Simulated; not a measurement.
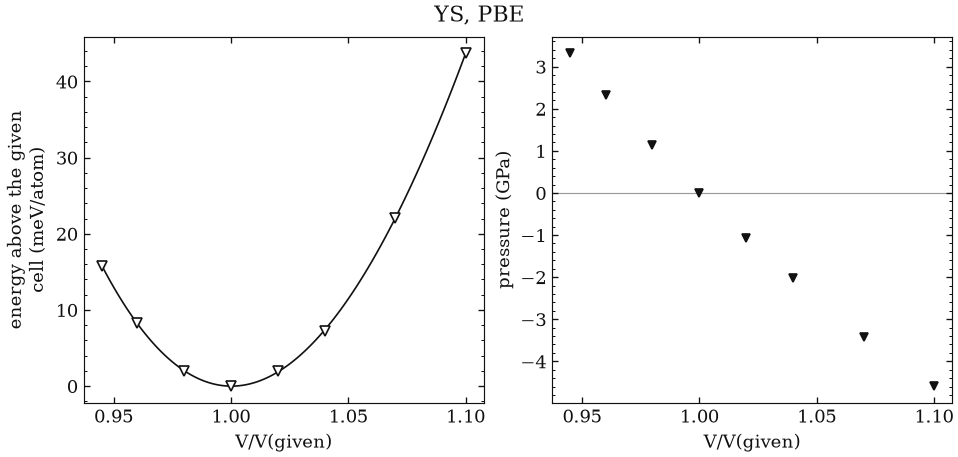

Plotted: energy above the given cell and pressure against V/V(given) for YS, space group P6_3mc (No. 186) (cell built by us, not taken from a database).

Structure:
```
Y S
1.0
     4.27000    0.00000    0.00000
    -2.13500    3.69792    0.00000
     0.00000    0.00000    7.28021
Y S
2 2
Direct
  0.66667 0.33333 0.99475
  0.33333 0.66667 0.49475
  0.66667 0.33333 0.63045
  0.33333 0.66667 0.13045
```

How it was computed, with an electronic-structure code: plane-wave density functional theory, PAW datasets, Gaussian smearing 0.05 eV: equation of state, the given cell scaled in volume with shape and atoms relaxed at each volume; third-order Birch-Murnaghan fit. Level: PBE, no spin polarisation.

| setting | value |
| --- | --- |
| PAW set | soft_2 |
| wave cutoff | 420 eV |
| k mesh | 10×10×6 |

V(given) is 28.74 Å³/atom.

Question: How stiff is the solid, and where is its volume at rest?

Answer: A third-order Birch–Murnaghan fit gives V0 = 28.75 Å³/atom, B0 = 54.5 GPa.

Question: What does the pressure do across the range?

Answer: It falls from 3.314 GPa at V/V(given) 0.945 to −4.590 GPa at 1.100, and changes sign near 1.000.

Wall time of the runs with 4 atoms in the input, where recorded: PBE fixed-volume relaxation (7 runs), 13 to 32 s each; PBE single point, 51 s. They ran on 2 threads of Arm Neoverse V2. The times give a sense of scale, and aren't a controlled comparison. The hosts were shared, so the times are rough. The program was a development build.
